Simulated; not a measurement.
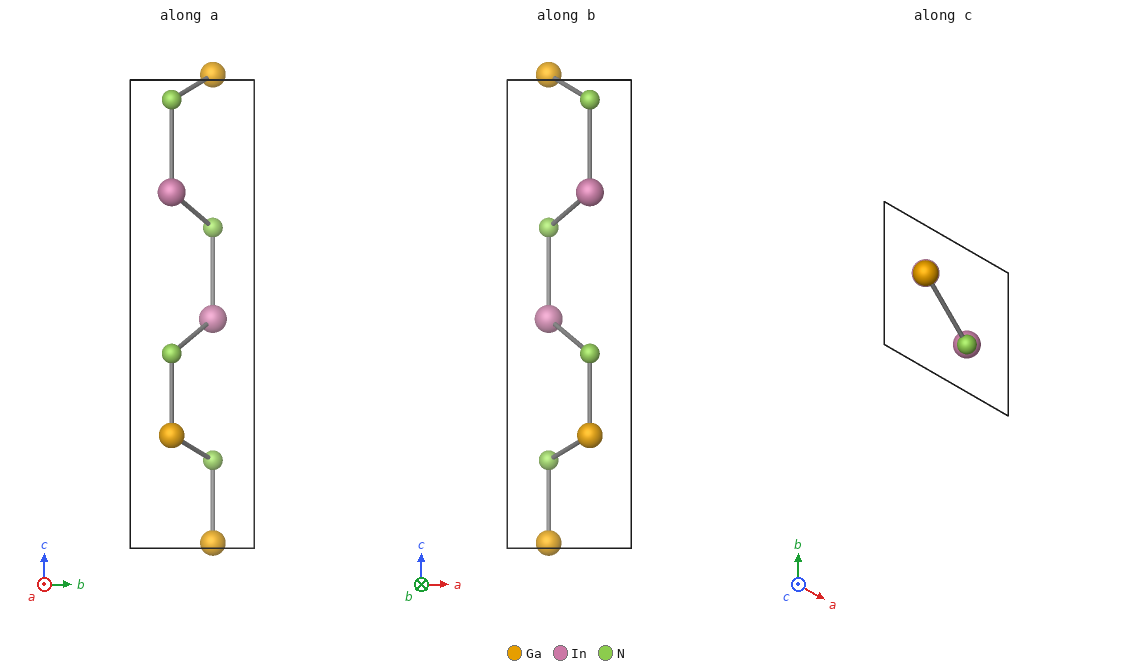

Shown here is a ball-and-stick view of the crystal, taken along the a axis, along the b axis and along the c axis. The frame is the conventional unit cell; atoms at its boundary are shown with their periodic copies.

Lattice parameters: a = 3.3591 Å, b = 3.3591 Å, c = 11.0118 Å, α = 90.000°, β = 90.000°, γ = 120.000°.

Transcribe the picture into a CIF with its space group and independent sites, with free fractional coordinates to two decimals.

Answer.
```cif
data_structure
_symmetry_space_group_name_H-M 'P 3 m 1'
_symmetry_Int_Tables_number 156
_cell_length_a 3.3591
_cell_length_b 3.3591
_cell_length_c 11.0118
_cell_angle_alpha 90.000
_cell_angle_beta 90.000
_cell_angle_gamma 120.000
_cell_volume 107.61
loop_
_atom_site_label
_atom_site_type_symbol
_atom_site_symmetry_multiplicity
_atom_site_Wyckoff_symbol
_atom_site_fract_x
_atom_site_fract_y
_atom_site_fract_z
_atom_site_occupancy
Ga1 Ga 1 b 0.3333 0.6667 0.01 1
In1 In 1 b 0.3333 0.6667 0.49 1
Ga2 Ga 1 c 0.6667 0.3333 0.24 1
In2 In 1 c 0.6667 0.3333 0.76 1
N1 N 1 b 0.3333 0.6667 0.19 1
N2 N 1 b 0.3333 0.6667 0.68 1
N3 N 1 c 0.6667 0.3333 0.42 1
N4 N 1 c 0.6667 0.3333 0.96 1
```

The cell started as a structure type filled with these elements by a generator (whether the compound takes this form wasn't checked). Earlier steps of the study may have refined or changed the cell and positions. The program was used for an electronic-structure calculation on it.
